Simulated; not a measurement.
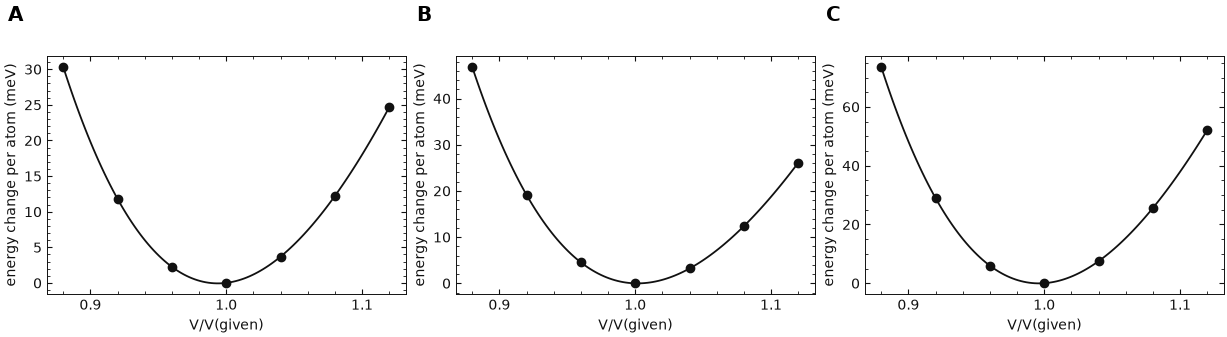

Each panel shows the energy change per atom against V/V(given) for one of these solids: Ag, Fd-3m (No. 227), 32.4 Å³/atom; Ni, Fd-3m (No. 227), 17.4 Å³/atom; Yb, P6_3/mmc (No. 194), 37.4 Å³/atom.

Calculation: plane-wave DFT, scalar-relativistic PAW made under PBE with cores redone for the functional, no dispersion; the given relaxed cell is scaled uniformly, energy at zero smearing counts from the unscaled cell, pressure at the given Fermi-Dirac smearing is positive in compression. Level: BLYP, no spin polarisation.

> Which panel belongs to which solid?

A is Yb (energy change per atom from 0.00 meV to 30.32 meV, V0 37.19 Å³/atom, B0 16.2 GPa); B is Ag (energy change per atom from 0.00 meV to 46.84 meV, V0 32.45 Å³/atom, B0 23.6 GPa); C is Ni (energy change per atom from 0.00 meV to 73.60 meV, V0 17.37 Å³/atom, B0 78.3 GPa).

For Ni, limits of the calculation: held non-magnetic: a magnetic state may lie lower.

Run times: 21 timed runs behind this (BLYP equation of state; inputs of 2 to 4 atoms) took 1.1 to 16 s of wall time each (median 3.4 s), on 2 threads of various AMD EPYC, Arm Neoverse and Intel Xeon processors. The hosts were shared with other jobs. The program was a development build.
